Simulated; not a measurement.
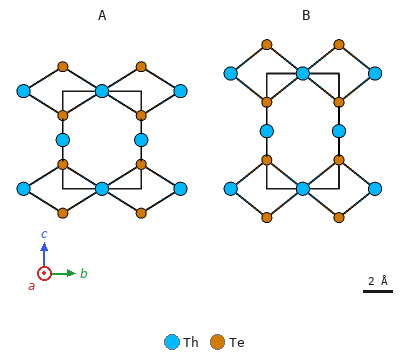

Two geometries of crystalline ThTe (built on the PtS type) (coarse preliminary run), drawn at one scale. One is the start of a relaxation, the other its converged end. The picture is a ball-and-stick view of the cell of the calculation, seen along the a axis.

Method: DFT LDA, scalar-relativistic, plane waves, PAW. Settings: plane-wave cutoff 420 eV; k-point mesh 4 × 4 × 4; occupations gaussian; smearing width 0.05 eV; no spin polarisation; cell relaxed at fixed volume; force threshold 0.04 eV/Å; at most 40 steps.

### Which of the two is the end point?

Structure B is the relaxed one. After 4 accepted moves (5 points after the start) the energy has fallen by 163 meV per atom. All forces vanish by symmetry, so only the cell relaxes. Pressure: −5.19 GPa at the start and −5.95 GPa at the end. At 1 point the geometry stayed and the basis and grid were re-selected for the new cell (energy shift of 4.8 meV per atom at most each time). The atoms keep their places relative to the cell (all moves are under 0.005 Å). The drawn cell changes at constant volume: a = b 5.424 → 4.991 Å (−8.0 %), c 6.753 → 7.974 Å (+18.1 %). Some distances before and after: Te–Te 3.376 → 3.987 Å. Among the angles between lasting bonds that change: Te–Th–Te 63.8° → 77.2°, Te–Th–Te 116.2° → 102.8°, Th–Te–Th 116.2° → 102.8°. The space group stays P4_2/mmc (No. 131).

Cost: the LDA fixed-volume relaxation behind this (4 atoms in its input) took 30 s of wall time on 4 threads of Arm Neoverse N1, with a peak memory of 0.58 GiB. Launch command: `dft run input.yaml --threads 4 --pin off --max-ram 4096MiB --backend cpu --events-out ev --progress --plain --runs-dir out`. The host was shared, and the program was a development build.
